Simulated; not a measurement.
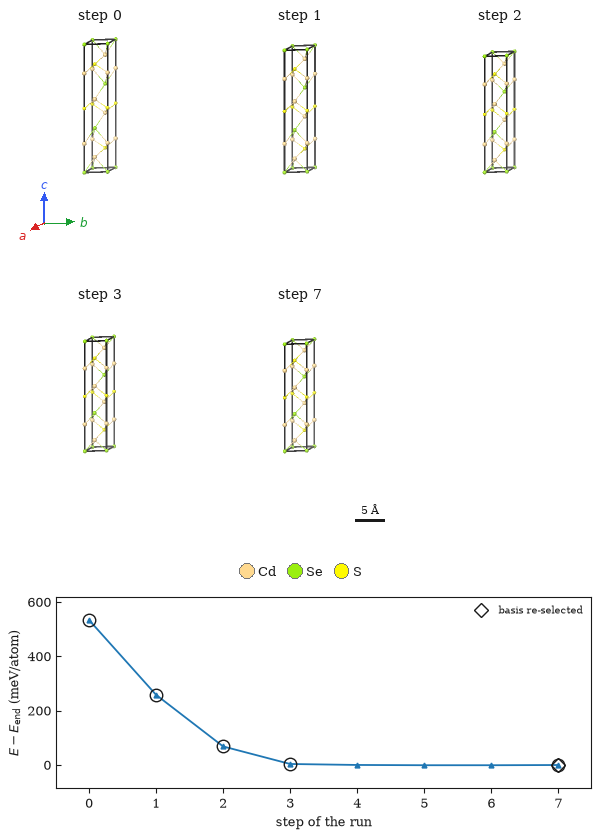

Frames of a relaxation of solid Cd2SeS (built on the Ca2BrN-166 type type), marked on the history of the run. Style: ball-and-stick. Shown: the conventional cell (3 times the calculation's cell), slightly off an axis. Lengths and directions refer to the drawn axes.

These are results of DFT, PBEsol, plane waves, PAW, not measurements.

Input
```yaml
crystal:
  lattice:
    - [2.06026491, 1.1894945, 7.6232941]
    - [-2.06026491, 1.1894945, 7.6232941]
    - [0.0, -2.378989, 7.6232941]
  atoms:
    - { symbol: Cd, position: [0.2258267, 0.2258267, 0.2258267] }
    - { symbol: Cd, position: [0.7741733, 0.7741733, 0.7741733] }
    - { symbol: Se, position: [0.0, 0.0, 0.0] }
    - { symbol: S, position: [0.5, 0.5, 0.5] }
kpoints:
  mp_grid: { grid: [6, 6, 6] }
hamiltonian:
  xc: pbesol
scf:
  occupations: { method: fermi_dirac, width: 0.03 }
relax:
  f_tol: 0.01
  cell: {}
  max_steps: 120
```

Run as
```bash
dft run input.yaml --threads 2 --pin off --max-ram 2211MiB --backend cpu --events-out ev --progress --plain --runs-dir out
```

**What happens along the run?**

The largest moves relative to the cell, 0.40 Å, are those of Cd1 and Cd2. Cd2 goes along −c. Se and S stay in place. The drawn cell changes as follows: a = b 4.121 → 3.897 Å (−5.4 %), c 22.870 → 19.122 Å (−16.4 %); the volume changes by −25.2 %. Some distances before and after: Cd1–Se3 3.421 → 2.794 Å, Cd1–S4 2.737 → 2.721 Å. Bond angles that change, for instance: S4–Cd2–S4 97.7° → 91.5°, Cd1–S4–Cd2 82.3° → 88.5°, Cd1–S4–Cd1 97.7° → 91.5°. The space group stays R-3m (No. 166). The energy falls by 534 meV per atom in 6 accepted moves (7 points after the start). Largest force component: 1.4 eV/Å at the start, 0.00027 eV/Å at the end. Pressure: −7.61 GPa at the start and −0.01 GPa at the end. At 1 point the geometry stayed and the basis and grid were re-selected for the new cell (energy shift of 0.8 meV per atom at most each time). From step 0 to 1: Cd atoms move most (0.19 Å), volume −9.9 %, energy −276 meV per atom. From step 1 to 2: Cd atoms move most (0.15 Å), volume −9.3 %, energy −190 meV per atom. From step 2 to 3: Cd atoms move most (0.08 Å), volume −8.9 %, energy −64.6 meV per atom. From step 3 to 7: Cd atoms move most (0.02 Å), volume +0.3 %, energy −3.8 meV per atom.

| step | E − E(0), meV/atom | largest force component, eV/Å | pressure, GPa | volume, Å³/atom | note |
| --- | --- | --- | --- | --- | --- |
| 0 | 0.00 | 1.3990 | -7.61 | 28.023 |  |
| 1 | -275.58 | 1.2710 | -7.65 | 25.263 |  |
| 2 | -465.62 | 0.6690 | -5.27 | 22.925 |  |
| 3 | -530.25 | 0.1321 | 0.21 | 20.893 |  |
| 4 | -533.82 | 0.1142 | -0.41 | 21.075 |  |
| 5 | -534.80 | 0.0176 | 0.07 | 20.937 |  |
| 6 | -534.81 | 0.0006 | 0.00 | 20.956 |  |
| 7 | -534.03 | 0.0003 | -0.01 | 20.956 | same geometry, new basis |

The PBEsol relaxation behind this (4 atoms in its input) took 79 s of wall time on 2 threads of AMD EPYC (Zen 3), with a peak memory of 0.48 GiB. The host was shared with other jobs. The program was a development build.
